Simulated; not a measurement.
System: CaO (wurtzite type before relaxing), space group P6_3/mmc, 4 atoms in the cell, relaxed with r2SCAN; unstrained, a = 3.981 Å, c = 4.770 Å (hexagonal axes). The cell is strained biaxially in the xy plane; the length along z and the atoms are relaxed again with r2SCAN. Points keep the names and reduced coordinates of the unstrained primitive cell. Level of theory: PBE, built-in PAW set, no spin polarisation, no spin-orbit coupling, 12×12×6 k mesh, 420 eV cutoff, Fermi-Dirac smearing of 0.02 eV.

At 0 % the lowest conduction levels at the points plotted lie 3.21 eV (Γ), 4.05 eV (K), 4.70 eV (M) and 4.77 eV (H) above the valence top at Γ.

**How does each level move from −0.5 % to +1 %?**

Γ falls by 0.14 eV, K falls by 0.07 eV, M falls by 0.11 eV and H falls by 0.03 eV. Straight lines through the points have slopes of −97 at Γ, −47 at K, −79 at M and −22 at H (meV for each 1 % of strain). The lowest is the one at Γ, over the whole range, so among these points the gap stays direct.

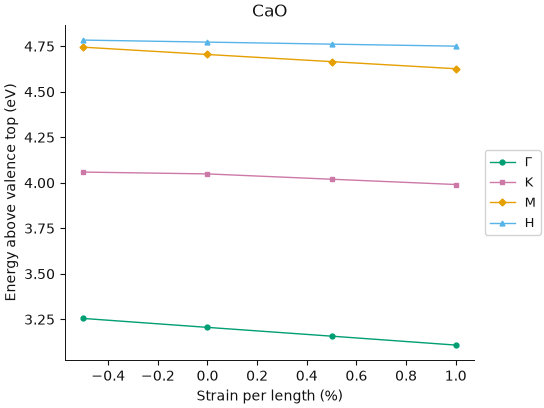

Lowest conduction level at each named k point, counted from the valence-band top at Γ. The names follow the standardised cell of this lattice; in reduced coordinates of the cell that was run, K is (0.333, 0.333, 0), M is (0.5, 0, 0) and H is (0.333, 0.333, 0.5).

```
strain  Γ (eV)  K (eV)  M (eV)  H (eV)
−0.5 %    3.25    4.06    4.74    4.78
   0 %    3.21    4.05    4.70    4.77
+0.5 %    3.16    4.02    4.67    4.76
  +1 %    3.11    3.99    4.63    4.75
```

LDA, GGA and most meta-GGA functionals understate gaps. The usual form of CaO is rocksalt.

Timing: 4 timed runs behind this (PBE single point; inputs of 4 atoms) took 2.8 to 7.3 s of wall time each, on 2 threads of Arm Neoverse N1 (where recorded). Launch command of the longest: `dft run input.yaml --threads 2 --pin off --max-ram 2211MiB --backend cpu --events-out ev --progress --plain --runs-dir out`. Some hosts were shared, and the program was a development build.
